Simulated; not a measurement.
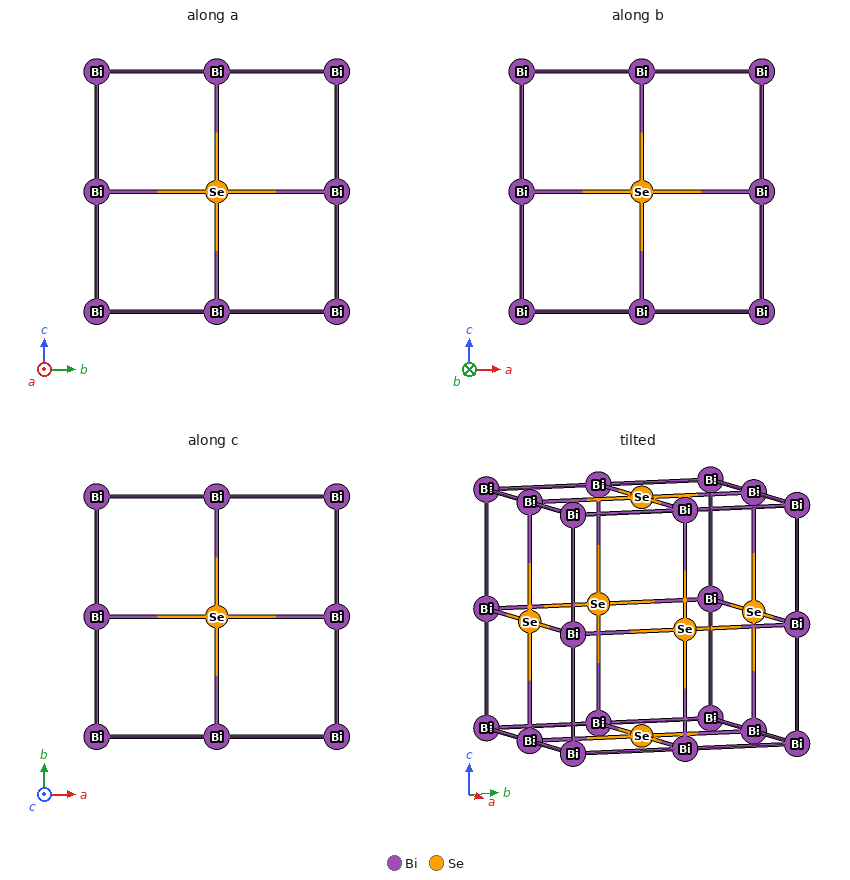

Shown here is a ball-and-stick view of the crystal, taken along the a axis, along the b axis, along the c axis and slightly off an axis. The frame is the conventional unit cell; atoms at its boundary are shown with their periodic copies.

Lattice parameters: a = 6.125 Å, b = 6.125 Å, c = 6.125 Å, α = 90.00°, β = 90.00°, γ = 90.00°. Put a along x and b in the xy plane.

Give the atomic positions as a POSCAR file.

```
Bi Se
1.0
     6.125    0.000    0.000
     0.000    6.125    0.000
     0.000    0.000    6.125
Bi Se
4 3
Direct
  0.5000 0.0000 0.0000
  0.0000 0.5000 0.0000
  0.0000 0.0000 0.5000
  0.0000 0.0000 0.0000
  0.0000 0.5000 0.5000
  0.5000 0.0000 0.5000
  0.5000 0.5000 0.0000
```

Its origin is a random cell made by a generator, so it need not be a real form of the compound. The final geometry of a relaxation with the program, DFT PBE, scalar-relativistic, plane waves, PAW is shown.

The PBE cell relaxation behind this (7 atoms in its input) took 84 s of wall time on one thread of Arm Neoverse V2, with a peak memory of 0.59 GiB. The host was shared, so the time is rough. The program was a development build.
